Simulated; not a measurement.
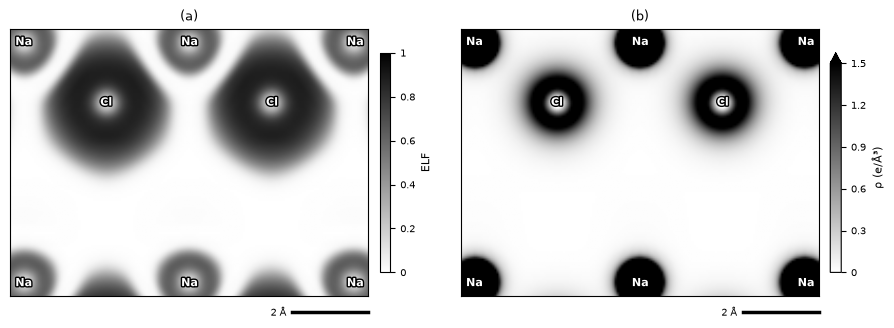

*NaCl. (a) electron localisation function; (b) valence electron density on the (100) plane of the conventional cell.*

Space group I-4m2; started from the zincblende prototype, which need not be the ambient phase; changed on purpose from its base cell (uniaxial z strain +2.8%).

Method: DFT, r2SCAN, plane waves, PAW.

The density is the valence pseudo-density of a PAW calculation; it isn't the true density close to the nuclei.

```
Na Cl
1.0
     3.08727    3.08727    0.00000
    -3.08727    3.08727    0.00000
     0.00000    0.00000    6.34929
Na Cl
2 2
Direct
  0.00000 0.00000 0.00000
  0.50000 0.50000 0.50000
  0.50000 0.00000 0.25000
  0.00000 0.50000 0.75000
```

Read the bonding off the picture.

Answer.
- The section cuts through Na and Cl sites.
- Na–Cl (2.70 Å): ρ at the midpoint is about 0.18 e/Å³; the ELF peaks at about 0.90 in the valence shell of Cl, 0.8 Å from its nucleus, and falls to about 0 next to Na: an ionic contact with no shared pair.
- Between the atoms the lowest density in this plane is 0.002 e/Å³.
- The features right at Na lie inside the PAW spheres, where the map follows smoothed inner orbitals and isn't to be read closely.

Metal or insulator at this level of theory?

Answer. It is gapped, with a Kohn–Sham gap of 5.5 eV at the computed k-points, an upper bound to the gap of this method.

Time and hardware: the r2SCAN single point behind this (2 atoms in its input) took 12 s of wall time on 4 threads (processor not recorded). The command was `dft run input.yaml --threads 4 --pin off --max-ram 3686MiB --backend cpu --events-out ev --progress --plain --runs-dir out`. The program was a development build.
